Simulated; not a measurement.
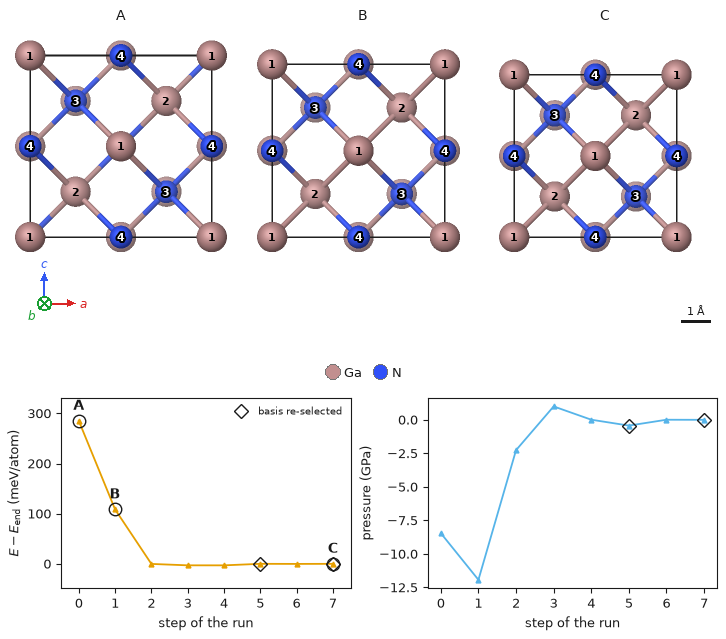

Frames of a relaxation of a crystal of GaN (a generated structure, set up in Fd-3m) (coarse preliminary run), marked on the history of the run. The picture is a ball-and-stick view of the conventional cell (4 times the calculation's cell), seen along the b axis. Lengths and directions refer to the drawn axes.

Level of theory: DFT PBE, scalar-relativistic, plane waves, PAW.

Input
```yaml
crystal:
  lattice:
    - [0.0, 3.21957978, 3.21957978]
    - [3.21957978, 0.0, 3.21957978]
    - [3.21957978, 3.21957978, 0.0]
  atoms:
    - { symbol: Ga, position: [0.0, 0.0, 0.0] }
    - { symbol: Ga, position: [0.25, 0.25, 0.25] }
    - { symbol: "N", position: [0.75, 0.75, 0.75], spin: 1.0 }
    - { symbol: "N", position: [0.5, 0.5, 0.5], spin: 1.0 }
basis:
  ecutwfc: 420
kpoints:
  mp_grid: { grid: [6, 6, 6] }
hamiltonian:
  xc: pbe
scf:
  occupations: { method: gaussian, width: 0.1 }
  lower_state_search: "off"
output:
  forces: true
  stress: true
  eigenvalues: true
  populations: true
magnetization:
  spin_polarized: true
relax:
  adjacent_minimum: "off"
  f_tol: 0.04
  max_steps: 70
  cell: { stress_tol: 0.4 }
```

Run as
```bash
dft run input.yaml --threads 1 --pin off --max-ram 2560MiB --backend cpu --events-out ev --progress --plain --runs-dir out
```

> What happens along the run?

No atom moves by more than 0.005 Å relative to the cell. The drawn cell changes as follows: a = b = c 6.439 → 5.757 Å (−10.6 %); the volume changes by −28.5 %. Some distances before and after: Ga1–Ga2 2.788 → 2.493 Å, Ga1–N3 2.788 → 2.493 Å. The space group stays Fd-3m (No. 227). After 5 accepted moves (7 points after the start) the energy has fallen by 285 meV per atom. All forces vanish by symmetry, so only the cell relaxes. The pressure goes from −8.45 to 0.00 GPa. The SCF was repeated twice at an unchanged geometry on a basis and grid sized afresh for the cell, which shifted the energy by 3.1 meV per atom at most. The run took 38 s on 1 thread of Intel(R) Xeon(R) Platinum 8259CL CPU @ 2.50GHz (Skylake/Cascade Lake), with other jobs on the host, peak memory 0.39 GiB. Energy changes below include the shifts from bases selected anew. From step 0 to 1: volume −13.9 %, energy −177 meV per atom. From step 1 to 7: volume −17.0 %, energy −108 meV per atom.

```
step  E − E(0), meV/atom  pressure, GPa  volume, Å³/atom                      note
   0                0.00          -8.45           16.687                          
   1             -176.62         -11.93           14.363                          
   2             -285.23          -2.26           12.266                          
   3             -288.04           1.00           11.861                          
   4             -288.08           0.01           11.977                          
   5             -285.03          -0.43           11.977  same geometry, new basis
   6             -285.22           0.01           11.926                          
   7             -285.06           0.00           11.926  same geometry, new basis
```
